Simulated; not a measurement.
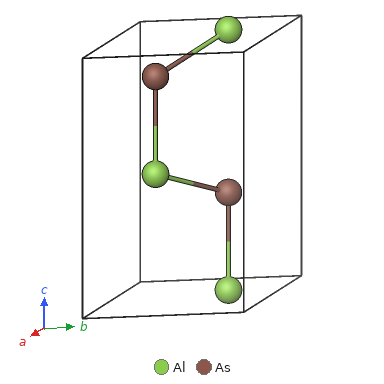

System: AlAs, space group P6_3mc (No. 186) (cell built by us, not taken from a database). The picture shows the cell.

Starting cell:
```xyz
4
Lattice="4.1673 0.0000 0.0000 -2.0836 3.6090 0.0000 0.0000 0.0000 6.8475" Properties=species:S:1:pos:R:3 pbc="T T T"
Al    0.0000    2.4060    0.0003
Al    2.0836    1.2030    3.4241
As    0.0000    2.4060    2.5675
As    2.0836    1.2030    5.9912
```

Calculation: Born effective charges by linear response at the zone centre, in units of the proton charge, Cartesian axes of the given cell; DFT, r2SCAN, plane waves, PAW. Level: r2SCAN, no spin polarisation.

periodic directions 3; potentials PAW; wave cutoff 500 eV; k mesh 6×6×4.

Describe the result: the mean Born effective charge of each atom. The cases: Al 1; Al 2; As 1; As 2.

All are equal in size, 2.25 e, and the charges add up to 0.00 e. Al 1, Al 2, As 1 and As 2 are equally anisotropic; for Al 1: its diagonal components run from 2.19 to 2.36 e.

| atom | mean Born effective charge (e) | Born charge xx (e) | Born charge zz (e) |
| --- | --- | --- | --- |
| Al 1 | 2.25 | 2.195 | 2.358 |
| Al 2 | 2.25 | 2.195 | 2.358 |
| As 1 | −2.25 | −2.195 | −2.358 |
| As 2 | −2.25 | −2.195 | −2.358 |

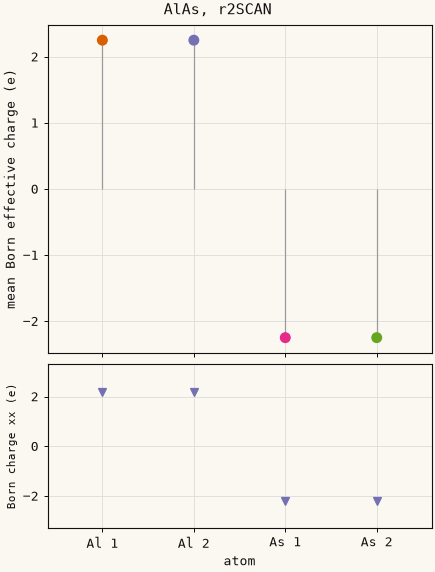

Run time: the run behind this (4 atoms in its input) needed 2.4 min (wall time) on 2 threads of AMD EPYC 7R13 (Zen 3), with a peak memory of 1.7 GiB. Launch command: `dft run input.yaml --threads 2 --pin off --max-ram 29491MiB --backend cpu --events-out ev --progress --plain --runs-dir out`. The host was shared with other jobs. The program was a development build.
